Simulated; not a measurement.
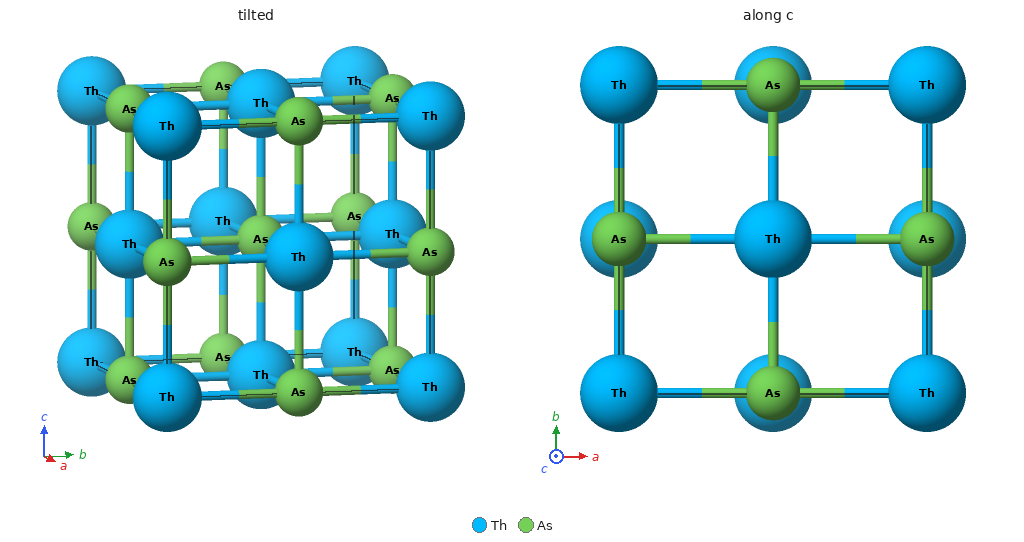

Structure drawing (ball-and-stick), viewed slightly off an axis and along the c axis. The edges of the conventional unit cell are marked. Cell: a = 5.98 Å, b = 5.98 Å, c = 5.98 Å, α = 90.00°, β = 90.00°, γ = 90.00°.

About the cell: it is a generated cell, made by putting these elements into a known structure type (the compound may or may not exist in this form), and it is unrelaxed. It was run through an electronic-structure code as a DFT input.

Question: What structure is drawn here?

Answer: The compound is ThAs. The atoms follow space group Fm-3m (No. 225); the Bravais lattice is face-centred cubic. Among the common structure types it is rock salt (NaCl type). Cell content 4 Th, 4 As; Z = 4. The Th atoms are each bonded to six As in an octahedral arrangement at about 3.0 Å. Each As atom has six Th in an octahedral arrangement at about 3.0 Å around it. The bonds build a three-dimensional framework.

The calculation used DFT, PAW plane waves, PBE, spin-orbit, with 420 eV cutoff, k-points about 0.18 Å⁻¹ apart, Fermi-Dirac smearing of 0.1 eV, no moments seeded, so the run stays non-magnetic, spinor wavefunctions.

Question: Is it conducting or gapped at this level?

Answer: No gap: in this calculation bands cross the Fermi level.

Question: What are the atomic charges by Bader's partition?

Answer: Th +1.70 e; As -1.70 e.

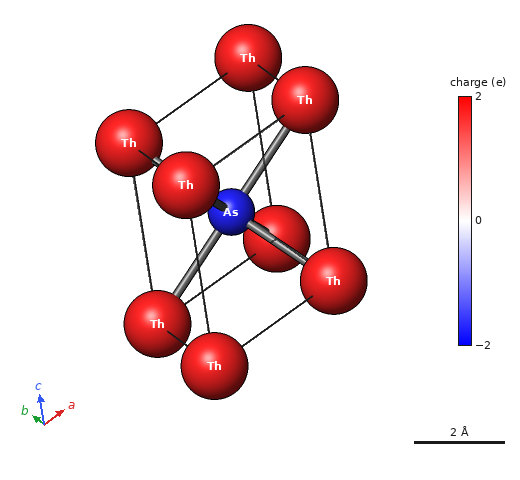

The atoms coloured by those charges. The run's cell of 2 atoms is drawn, so axes and origin can differ from the first picture.

Question: Is this an equilibrium geometry for the method given?

Answer: No. All forces vanish to within 0.01 eV/Å. The pressure is 1.7 GPa, so the cell would expand.

Time and hardware: the run behind this (2 atoms in its input) took 14 s on 2 threads (processor not recorded). The program was a development build.
